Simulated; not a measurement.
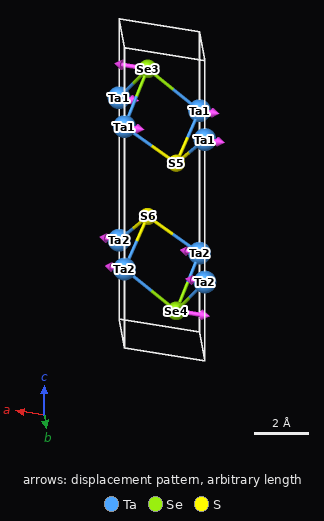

One vibrational mode of crystalline TaSeS (a generated structure) at the zone centre. The pink arrows are the displacements of the atoms (eigenvector over the root of the mass), of arbitrary overall length and sign. A ball-and-stick model of the cell of the calculation, seen from a free direction.

All numbers below come from an electronic-structure code, DFT PBE+D3(BJ), scalar-relativistic, plane waves, PAW.

Input file:
```yaml
crystal:
  lattice:
    - [3.390714176, 0.0, 0.0]
    - [-1.695357088, 2.9364446134, 0.0]
    - [0.0, 0.0, 11.9516117459]
  atoms:
    - { symbol: Ta, position: [0.0, 0.0, 0.7373074033] }
    - { symbol: Ta, position: [0.0, 0.0, 0.2626925967] }
    - { symbol: Se, position: [0.6666666667, 0.3333333333, 0.8798513932] }
    - { symbol: Se, position: [0.3333333333, 0.6666666667, 0.1201486068] }
    - { symbol: S, position: [0.3333333333, 0.6666666667, 0.6118637054] }
    - { symbol: S, position: [0.6666666667, 0.3333333333, 0.3881362946] }
basis:
  ecutwfc: 420
kpoints:
  mp_grid: { grid: [12, 12, 4] }
hamiltonian:
  xc: pbe
  dispersion: d3bj
scf:
  occupations: { method: fermi_dirac, width: 0.15 }
output:
  eigenvalues: true
phonons:
  method: dfpt
  eigenvectors: true
  qmesh: [3, 3, 1]
  temperatures: { t_max: 1000, t_step: 100 }
  qpath:
    path:
      - [[0.0, 0.0, 0.0], [0.5, 0.0, 0.0], [0.33333333, 0.33333333, 0.0], [0.0, 0.0, 0.0], [0.0, 0.0, 0.5], [0.5, 0.0, 0.5], [0.33333333, 0.33333333, 0.5], [0.0, 0.0, 0.5]]
      - [[0.5, 0.0, 0.5], [0.5, 0.0, 0.0]]
      - [[0.33333333, 0.33333333, 0.5], [0.33333333, 0.33333333, 0.0]]
    npoints: 8
```

Run as
```bash
dft run input.yaml --threads 4 --pin off --max-ram 8192MiB --backend cpu --events-out ev --progress --plain --runs-dir out
```

The frequencies depend somewhat on the k-mesh and the smearing.

Q: What mode is this, and where does it lie in the spectrum?

A: This is the E_g mode (doubly degenerate; one member of the set is drawn) at 4.42 THz, optical level 3 of 10, counted from below, Raman-active by symmetry. The S atoms hardly move; atoms of one kind move against one another, with no net shift of any sublattice; the kinetic energy is shared as Se 70 %, Ta 30 %.

The PBE+D3(BJ) phonon run behind this took 12 min of wall time on 4 threads of Arm Neoverse V1, with a peak memory of 3.6 GiB. The host was shared, and the program was a development build.
